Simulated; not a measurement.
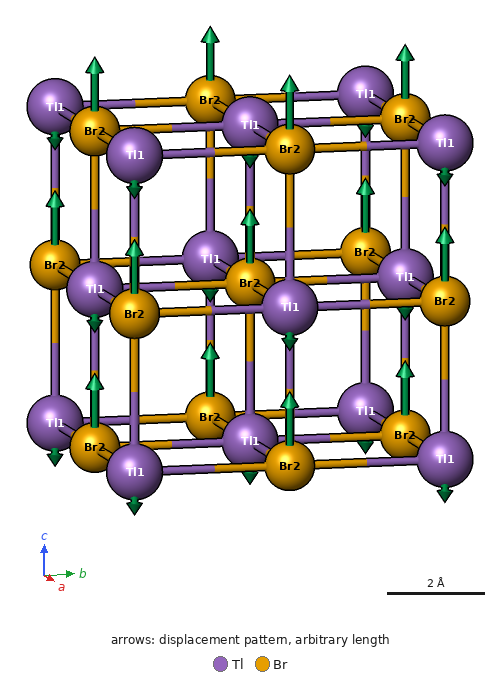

One vibrational mode of crystalline TlBr (a generated structure) at a fixed volume at the zone centre. The green arrows give the relative displacements of the atoms. The picture is a ball-and-stick view of the conventional cell (4 times the calculation's cell), seen slightly off an axis. Lengths and directions refer to the drawn axes.

Theory: DFT PBE, scalar-relativistic, plane waves, PAW.

Input file:
```yaml
crystal:
  lattice:
    - [0.0, 3.3282, 3.3282]
    - [3.3282, 0.0, 3.3282]
    - [3.3282, 3.3282, 0.0]
  atoms:
    - { symbol: Tl, position: [0.0, 0.0, 0.0] }
    - { symbol: Br, position: [0.5, 0.5, 0.5] }
basis:
  ecutwfc: 420
kpoints:
  mp_grid: { grid: [8, 8, 8] }
hamiltonian:
  xc: pbe
scf:
  occupations: { method: fixed }
output:
  eigenvalues: true
phonons:
  method: dfpt
  dielectric: true
  rigid_motions: translations
  eigenvectors: true
```

Launched with:
```bash
dft run input.yaml --threads 1 --pin off --max-ram 1228MiB --backend cpu --events-out ev --progress --plain --runs-dir out
```

Frequencies are those without the non-analytic (LO–TO) term.

Question: What mode is this, and where does it lie in the spectrum?

Answer: This is the T₁u mode (triply degenerate; one member of the set is drawn) at 57 cm⁻¹, the only optical level, infrared-active by symmetry. The Br sublattice moves against the Tl sublattice, along c; it stretches the shortest Br–Tl bonds (3.33 Å); the kinetic energy is shared as Br 72 %, Tl 28 %. Its infrared intensity is 4.3 (D/Å)²/amu for the set. The value is the transverse one; the longitudinal partner lies at 108 cm⁻¹.

The PBE phonon run behind this took 1.8 min on one thread of Arm Neoverse N1, with a peak memory of 0.58 GiB. The host was shared, and the program was a development build.
